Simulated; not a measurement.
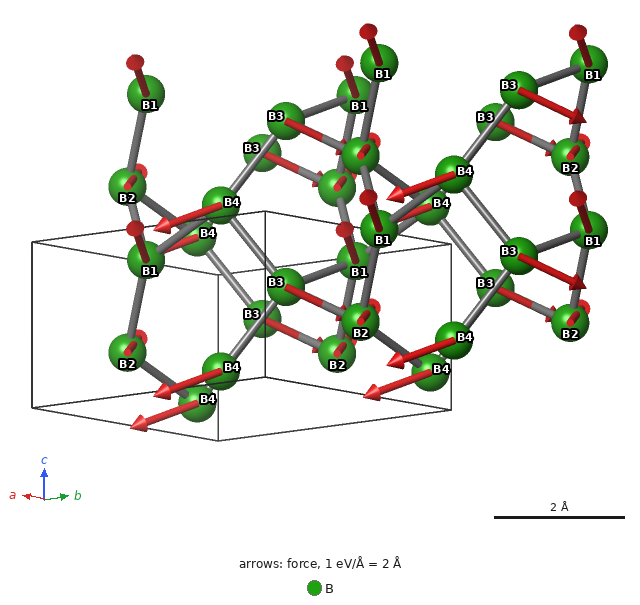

Starting geometry of solid B (a generated structure, set up in C222_1) (coarse preliminary run) with the computed forces as red arrows. A ball-and-stick model of the conventional cell (2 times the calculation's cell), repeated 1 × 2 × 2 with one cell outlined, seen from a free direction. Lengths and directions refer to the drawn axes.

These are results of DFT PBE, scalar-relativistic, plane waves, PAW, not measurements. Settings: plane-wave cutoff 420 eV; k-point mesh 6 × 6 × 6; occupations gaussian; smearing width 0.1 eV; no spin polarisation; cell and atoms relaxed; force threshold 0.04 eV/Å; at most 70 steps.

What follows when this structure is relaxed?

It isn't relaxed: the largest force vector, on B atoms, is 0.60 eV/Å. The final displacements follow the starting forces only in part (cosine between the two patterns 0.58). The largest moves relative to the cell, 0.42 Å, are those of B1, B2, B3 and B4. B2 goes along [−1 0 3]. The drawn cell changes as follows: a 4.392 → 3.335 Å (−24.1 %), b 4.755 → 5.297 Å (+11.4 %), c 2.591 → 2.982 Å (+15.1 %); the volume changes by −2.7 %. Near-neighbour distances that change, for instance: B1–B3 2.586 → 1.796 Å, B1–B4 2.457 → 1.901 Å, B1–B2 1.646 → 1.871 Å, B1–B4 (another image) 1.675 → 1.735 Å. New near contacts form: B1–B3 (2.59 → 1.80 Å), B2–B4 (2.59 → 1.80 Å). Bond angles that change, for instance: B1–B2–B4 92.6° → 62.4°, B1–B2–B3 143.1° → 119.2°, B1–B2–B4 125.6° → 149.3°. The space group (tolerance 0.01 Å) goes from C222_1 (No. 20) to Cmcm (No. 63). The energy falls by 865 meV per atom in 17 accepted moves (21 points after the start). The largest force component goes from 0.48 to 0.001 eV/Å. Pressure: 38.63 GPa at the start and 0.01 GPa at the end. The line search rejected the trial steps at points 11, 15 of the run, counted from 0. The SCF was repeated twice at an unchanged geometry on a basis and grid sized afresh for the cell, which shifted the energy by 9.1 meV per atom at most.

Limits of the set-up: the k-point mesh may be coarse for a cell with partly filled bands.

The PBE cell relaxation behind this (4 atoms in its input) took 2 min (wall time) on one thread of AMD EPYC (Zen 3), with a peak memory of 0.32 GiB. Command: `dft run input.yaml --threads 1 --pin off --max-ram 2560MiB --backend cpu --events-out ev --progress --plain --runs-dir out`. The host was shared with other jobs. The program was a development build.
